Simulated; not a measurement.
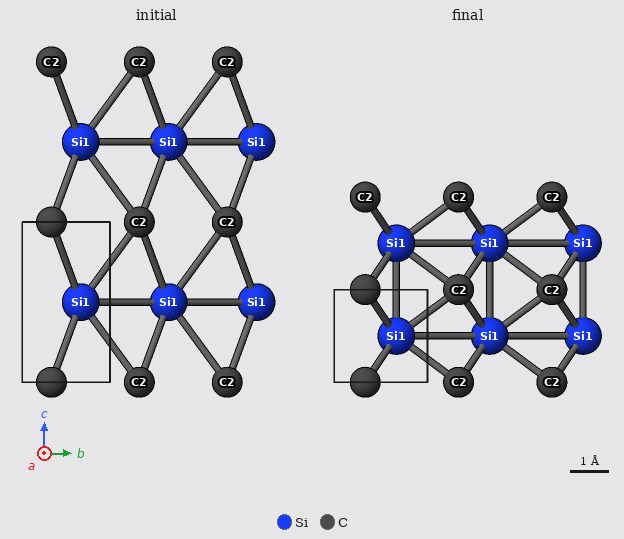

The structure of a crystal of SiC (a generated structure, set up in P-6m2) (coarse preliminary run) before (left) and after (right) a relaxation, at one scale.

Style: ball-and-stick. Shown: the cell of the calculation, repeated 1 × 3 × 2 with one cell outlined, along the a axis.

Computed with DFT PBE, scalar-relativistic, plane waves, PAW.

The input:
```yaml
crystal:
  lattice:
    - [2.73662185, 0.0, 0.0]
    - [-1.36831093, 2.36998404, 0.0]
    - [0.0, 0.0, 4.31872205]
  atoms:
    - { symbol: Si, position: [0.33333333, 0.66666667, 0.5] }
    - { symbol: C, position: [0.66666667, 0.33333333, 0.0] }
basis:
  ecutwfc: 420
kpoints:
  mp_grid: { grid: [6, 6, 4] }
hamiltonian:
  xc: pbe
scf:
  occupations: { method: gaussian, width: 0.1 }
  lower_state_search: "off"
output:
  forces: true
  stress: true
  eigenvalues: true
relax:
  adjacent_minimum: "off"
  f_tol: 0.04
  max_steps: 70
  cell: { stress_tol: 0.4 }
```

Run as
```bash
dft run input.yaml --threads 1 --pin off --max-ram 2560MiB --backend cpu --events-out ev --progress --plain --runs-dir out
```

**Summarise the run.**

The atoms keep their places relative to the cell (all moves are under 0.005 Å). The volume changes by −34.9 %, with a = b 2.737 → 2.905 Å (+6.2 %), c 4.319 → 2.496 Å (−42.2 %). Among the contacts that change: Si1–Si1 4.319 → 2.496 Å, Si1–C2 2.676 → 2.091 Å, Si1–Si1 (another image) 2.737 → 2.905 Å. The space group stays P-6m2 (No. 187). After 13 accepted moves (14 points after the start) the energy has fallen by 3.202 eV per cell of the calculation. All forces vanish by symmetry, so only the cell relaxes. The pressure goes from −21.13 to 0.11 GPa. At 1 point the geometry stayed and the basis and grid were re-selected for the new cell (energy shift of 1.6 meV per cell of the calculation at most each time). The run took 12 s on 1 thread of Intel(R) Xeon(R) Processor @ 2.70GHz, on a shared host, peak memory 0.3 GiB.

Limits of the set-up: the k-point mesh may be coarse for a cell with partly filled bands.
